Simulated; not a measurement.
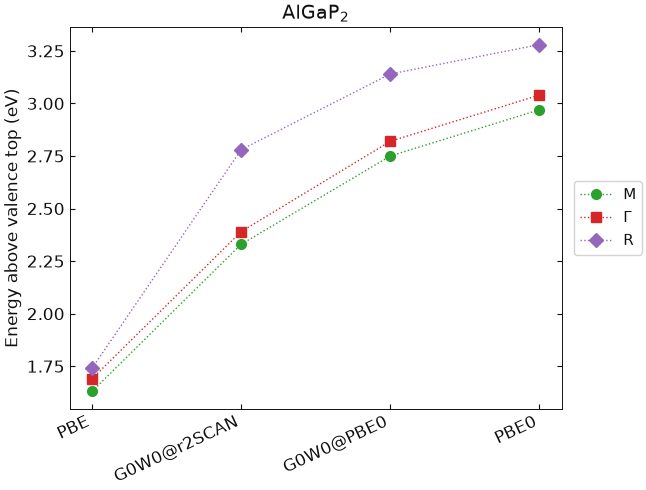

Lowest conduction level at each named k point, counted from the valence-band top at Γ, by several methods on one cell of AlGaP2 (ordered alloy on zincblende lattice), space group P-4m2, 4 atoms in the cell, relaxed with r2SCAN; a = 3.868 Å, c = 5.459 Å (tetragonal axes). All runs are without spin-orbit coupling and carry no moments.

> How do the methods rank at M?

From low to high: PBE 1.63, G0W0@r2SCAN 2.33, G0W0@PBE0 2.75, PBE0 2.97 eV.

```
     method  program  M (eV)  Γ (eV)  R (eV)
        PBE  unnamed    1.63    1.69    1.74
G0W0@r2SCAN  unnamed    2.33    2.39    2.78
  G0W0@PBE0  unnamed    2.75    2.82    3.14
       PBE0  unnamed    2.97    3.04    3.28
```

Settings. PBE: built-in PAW set, 6×6×6 k mesh, 420 eV cutoff, Fermi-Dirac smearing of 0.02 eV. G0W0@r2SCAN: r2SCAN, built-in PAW set, 4×4×4 k mesh, 500 eV cutoff, fixed occupations, G0W0 with empty bands 185, screening cutoff 100 eV and frequency treatment contour deformation. G0W0@PBE0: PBE0, built-in PAW set, 4×4×4 k mesh, 420 eV cutoff, fixed occupations, G0W0 with empty bands 447, screening cutoff 180 eV and frequency treatment contour deformation. PBE0: built-in PAW set, 4×4×4 k mesh, 420 eV cutoff, fixed occupations.

These are four of the 8 methods that were run on this cell. The cell was built by a generator and needn't be a form met in nature. G0W0@r2SCAN, G0W0@PBE0 and PBE0: the PAW data sets were made with another functional. G0W0@r2SCAN and G0W0@PBE0: the filled d shell of Ga makes GW gaps converge slowly, so they lie under their value at the basis limit. G0W0@r2SCAN and G0W0@PBE0: the k mesh is thin for GW. LDA, GGA and most meta-GGA functionals understate gaps. PBE0: the k mesh is thin for exact exchange. The GW runs differ in bands or cutoffs. The GW values are at finite bands, cutoffs and mesh, short of the basis limit.

Time and hardware: 4 timed runs behind this (inputs of 4 atoms) took 8.2 to 67 s of wall time each, on 2 threads of AMD EPYC 7R13 (Zen 3), where recorded, plus one NVIDIA H100 GPU for 2 of the runs. Of these: PBE band structure, 8.2 s on 2 threads; PBE0 single point, 67 s on 2 threads. Launch command of the longest: `dft run input.yaml --threads 2 --pin off --max-ram 2211MiB --backend cpu --events-out ev --progress --plain --runs-dir out`. Each time covers all that its run computed. Some hosts were shared with other jobs. The program was a development build.
